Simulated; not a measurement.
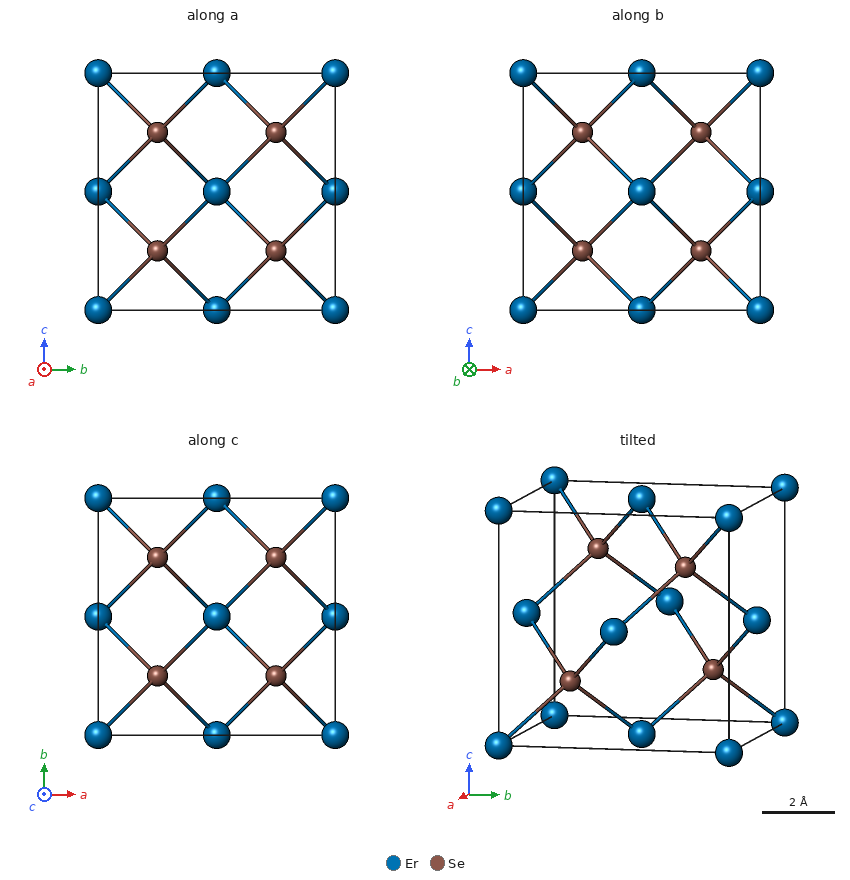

Ball-and-stick drawing of the structure, looking along the a axis, along the b axis, along the c axis and slightly off an axis. One conventional unit cell is outlined, and atoms on its boundary appear in each equivalent place.

Lattice parameters: a = 6.671 Å, b = 6.671 Å, c = 6.671 Å, α = 90.00°, β = 90.00°, γ = 90.00°. Put a along x and b in the xy plane.

Put the structure into a POSCAR file.

```
Er Se
1.0
     6.671    0.000    0.000
     0.000    6.671    0.000
     0.000    0.000    6.671
Er Se
4 4
Direct
  0.0000 0.0000 0.0000
  0.0000 0.5000 0.5000
  0.5000 0.0000 0.5000
  0.5000 0.5000 0.0000
  0.2500 0.2500 0.7500
  0.2500 0.7500 0.2500
  0.7500 0.2500 0.2500
  0.7500 0.7500 0.7500
```

Origin of the cell: a structure type filled with these elements by a generator (whether the compound takes this form wasn't checked). Earlier steps of the study, as a rule a relaxation of our own, may have changed the cell and positions, so they can lie some per cent off the listed ones. An electronic-structure calculation with the program was run on it.

Time and hardware: the PBE+U single point behind this (2 atoms in its input) needed 10 s on 2 threads of Arm Neoverse V2, with a peak memory of 0.4 GiB. Launch command: `dft run input.yaml --threads 2 --pin off --max-ram 2662MiB --backend cpu --events-out ev --progress --plain --runs-dir out`. The host was shared, and the program was a development build.
